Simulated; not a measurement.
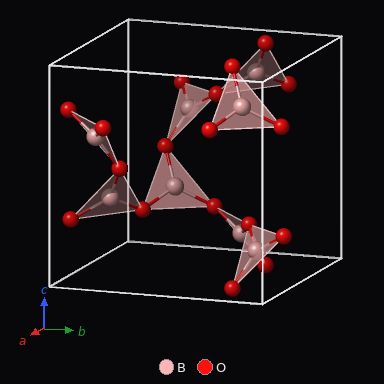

Crystal structure, polyhedral style, seen slightly off an axis. The frame is the conventional unit cell; atoms at its boundary are shown with their periodic copies.

B2O3, space group I2_13 (No. 199), a = 6.911 Å, b = 6.911 Å, c = 6.911 Å, α = 90.00°, β = 90.00°, γ = 90.00°. Source of the structure: a structure type filled with these elements by a generator (whether the compound takes this form wasn't checked). Earlier steps of the study may have refined or changed the cell and positions. It was run through an electronic-structure code as a DFT input.

This one geometry was computed with an electronic-structure code (DFT, plane waves, PAW) at three levels of theory: PBE, r2SCAN and PBEsol.

Which level gives the highest pressure at this volume, and what does that say about its equilibrium volume?

Answer. Highest: PBE (0.0 GPa), which points to the largest equilibrium volume. Lowest, with the smallest volume: r2SCAN (-2.5 GPa). Levels within 0.5 GPa of each other can't be told apart.

How does the band gap change with the level of theory?

Answer. PBE: a gap of 6.03 eV, indirect; PBEsol: a gap of 6.05 eV, indirect; r2SCAN: a gap of 6.73 eV, indirect.

Collect the results in a table.

Answer.
| level | cutoff (eV) | k-mesh of the run's cell | gap (eV) | pressure (GPa) |
| --- | --- | --- | --- | --- |
| PBE | 420 | 6×6×6 | 6.03 | 0.0 |
| r2SCAN | 500 | 6×6×6 | 6.73 | -2.5 |
| PBEsol | 420 | 6×6×6 | 6.05 | -1.3 |

Gaps are taken on the k-mesh, the band path or extra points of each run.

Wall times with 10 atoms in the input: PBE single point, 43 s; PBEsol single point, 44 s; r2SCAN single point, 51 s. They ran on 4 threads of Arm Neoverse V2. Launch command: `dft run input.yaml --threads 4 --pin off --max-ram 8192MiB --backend cpu --events-out ev --progress --plain --runs-dir out`. The times give a sense of scale, and aren't a controlled comparison. The hosts were shared, and the program was a development build.
